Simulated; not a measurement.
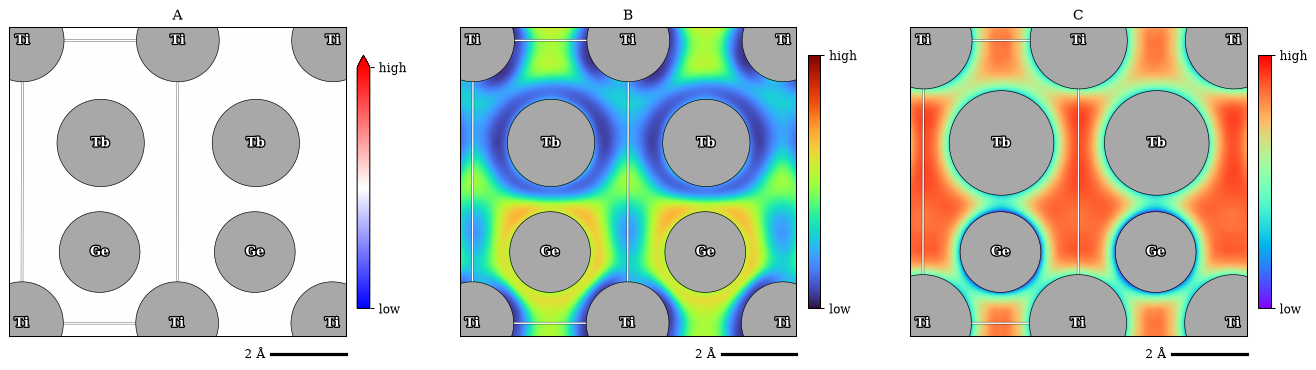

TbTiGe: 3 fields on the (100) plane of the conventional cell, with unlabelled colour scales. Grey discs cover the atomic cores.

Space group P-1; a generated structure, not necessarily the stable one; computed pressure about 7 GPa in this cell; the SCF solution may not be the lowest one; Hubbard U of 4.28 eV on Tb f and 5 eV on Ti d only; spin-polarised.

Method: DFT, PAW plane waves, PBE+U.

**Match the panels to the quantities (electron localisation function, electrostatic potential energy of an electron and spin density).**

Panel A: spin density (confined to the magnetic sites and close to zero elsewhere). Panel B: electron localisation function. Panel C: electrostatic potential energy of an electron (low next to the atoms, rising into the space between them). From the grid: Tb–Ge (2.92 Å): the ELF peaks at about 0.55 in the valence shell of Ge, 1.2 Å from its nucleus, and drops to about 0.15 between the two atoms (no localised pair shows between them). Ti–Ge (2.82 Å): the ELF is about 0.45 at the midpoint.

The run behind this (6 atoms in its input) took 38 min (wall time) on 2 threads of Arm Neoverse V2. The command was `dft run input.yaml --threads 2 --pin off --max-ram 4096MiB --backend cpu --events-out ev --progress --plain --runs-dir out`. The host was shared, so the time is rough. The program was a development build.
